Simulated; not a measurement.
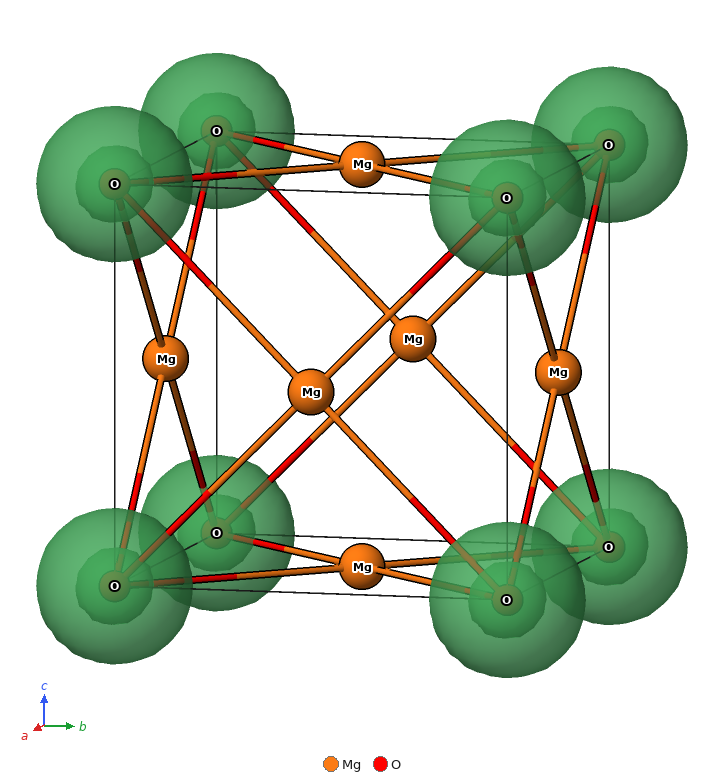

Figure 1: Mg$_{3}$O. Isosurface of the electron localisation function at 0.75 (green), seen slightly off an axis. Only the valence region is drawn (cores and ρ < 0.01 e/Å³ removed). Sticks mark near contacts.

Space group Pm-3m; started from the Cu3Au (L1_2)_221 prototype, which need not be the ambient phase.

Computed with DFT PBE, scalar-relativistic, plane waves, PAW.

In a PAW calculation such maps are meaningful between the atoms, not at the nuclei.

Identify the bonds, lone pairs and shells in this picture.

Answer. The ELF exceeds this value in one region wrapped around O (its valence shell), counted in one cell of 4 atoms. Any copies at cell faces, edges or corners count once.

Values along some short contacts:
Mg–O (2.91 Å): the ELF is about 0.20 at the midpoint (no localised pair shows between them).

Does the calculation make it a metal, or give it a gap?

Answer. It is gapless in this calculation (a metal or semimetal).

Cost: the PBE cell relaxation behind this (4 atoms in its input) took 41 s of wall time on one thread of Intel Xeon Platinum 8259CL (Skylake/Cascade Lake), with a peak memory of 0.46 GiB. The host was shared, and the program was a development build.
